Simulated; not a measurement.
Input file:

```
crystal:
  lattice:
    - [-1.3978406665, 1.3978406665, 1.3978406665]
    - [1.3978406665, -1.3978406665, 1.3978406665]
    - [1.3978406665, 1.3978406665, -1.3978406665]
  atoms:
    - { symbol: Ni, position: [0.0, 0.0, 0.0] }
hamiltonian:
  xc: hse06
  pseudopotentials:
    kind: paw
    paw:
      Ni: "pseudopotentials/Ni.paw"
basis:
  ecutwfc: 420
  fft_grid_basis: typed
kpoints:
  mp_grid: { grid: [8, 8, 8], shift: [0, 0, 0] }
magnetization:
  spin_polarized: false
scf:
  occupations: { method: fermi_dirac, width: 0.1 }
output:
  write_density: true
  write_potential: true
  elf: true
  volumetric_format: npy
```

Run with:

```sh
dft run input.yaml --threads 4 --pin off --max-ram 8192MiB --backend cpu --events-out ev --progress --plain --runs-dir out
```

Below, planes, directions and counts refer to the conventional cell (a = 2.80 Å, b = 2.80 Å, c = 2.80 Å, α = 90.00°, β = 90.00°, γ = 90.00°).

Space group Im-3m; set up as Ni, bcc; a generated structure, not necessarily the stable one; computed without spin polarisation.

All numbers below come from an electronic-structure code, DFT, HSE06, plane waves (420 eV) with PAW, scalar-relativistic.

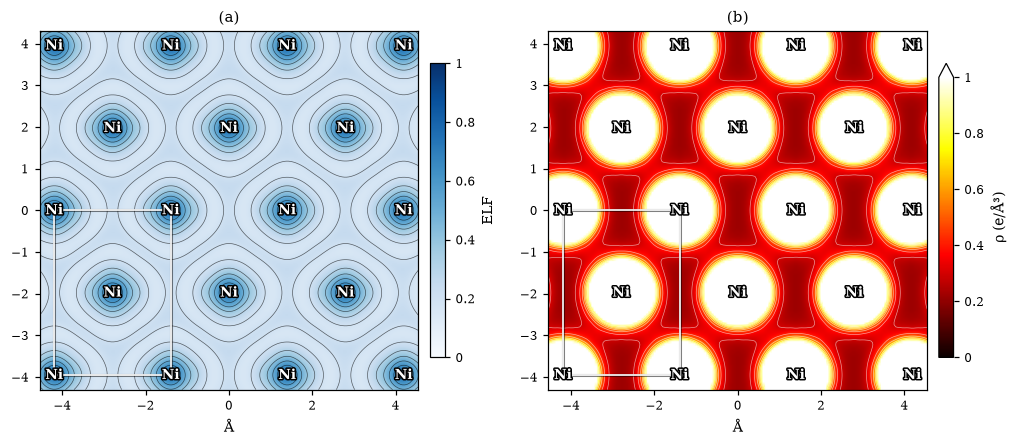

Ni. (a) ELF; (b) valence pseudo-density on the (110) plane of the conventional cell.

Core electrons are frozen (PAW), and the valence fields are smoothed inside the atomic spheres.

Read the bonding off the picture.

- Atoms in the plane: Ni.
- Ni–Ni (2.42 Å): ρ at the midpoint is about 0.34 e/Å³; the ELF is about 0.20 at the midpoint (no shared electron pair shows on this line).
- Between the atoms the lowest density in this plane is 0.22 e/Å³.
- The features right at Ni lie inside the PAW spheres, where the map follows smoothed inner orbitals and isn't to be read closely.

Metal or insulator at this level of theory?

It has no gap at the Fermi level in this calculation.

Time and hardware: the run behind this needed 2.5 s of wall time on 4 threads of Arm Neoverse V2, with a peak memory of 0.69 GiB. The host was shared, so the time is rough. The program was a development build.
